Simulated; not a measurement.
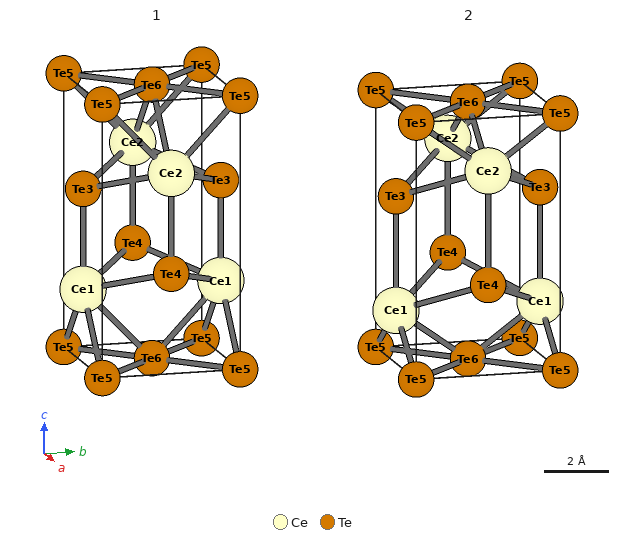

Two geometries of solid CeTe$_{2}$ (built on the UAs2 type), drawn at one scale. One is the start of a relaxation, the other its converged end. Style: ball-and-stick. Shown: the cell of the calculation, slightly off an axis.

Computed with an electronic-structure code, DFT PBE, scalar-relativistic, plane waves, PAW. Set-up: plane-wave cutoff 420 eV; k-point mesh 6 × 6 × 4; occupations gaussian; smearing width 0.05 eV; no spin polarisation; cell and atoms relaxed; force threshold 0.01 eV/Å; at most 60 steps.

**Which one is relaxed?**

Structure 1 is the relaxed one. The largest moves relative to the cell, 0.55 Å, are those of Ce1 and Ce2. Ce1 goes along +c. Largest moves by element: Ce 0.55 Å, Te 0.13 Å. Cell: a = b 4.744 → 4.537 Å (−4.4 %), c 8.363 → 8.908 Å (+6.5 %). Volume −2.6 %. Near-neighbour distances that change, for instance: Ce1–Te3 3.712 → 3.267 Å, Ce1–Te5 2.931 → 3.292 Å, Ce1–Te4 3.565 → 3.324 Å, Te5–Te6 3.354 → 3.208 Å. Bond angles that change, for instance: Ce1–Te4–Ce1 140.4° → 149.7°, Ce1–Te4–Ce2 109.8° → 105.2°, Ce1–Te4–Ce1 83.4° → 86.1°. The space group stays P4/nmm (No. 129). The energy falls by 2.061 eV per cell of the calculation in 7 accepted moves (8 points after the start). The largest force component goes from 3.6 to 0.0021 eV/Å. Pressure: 5.17 GPa at the start and −0.02 GPa at the end. The SCF was repeated once at an unchanged geometry on a basis and grid sized afresh for the cell, which shifted the energy by 0.5 meV per cell of the calculation at most.

Limits of the set-up: 4f states are treated without a Hubbard U.

Run time: a run of the PBE cell relaxation behind this (6 atoms in its input) took 77 s of wall time on 4 threads of Arm Neoverse V1, with a peak memory of 0.77 GiB. Command: `dft run input.yaml --threads 4 --pin off --max-ram 8192MiB --backend cpu --events-out ev --progress --plain --runs-dir out`. The host was shared, so the time is rough. The program was a development build.
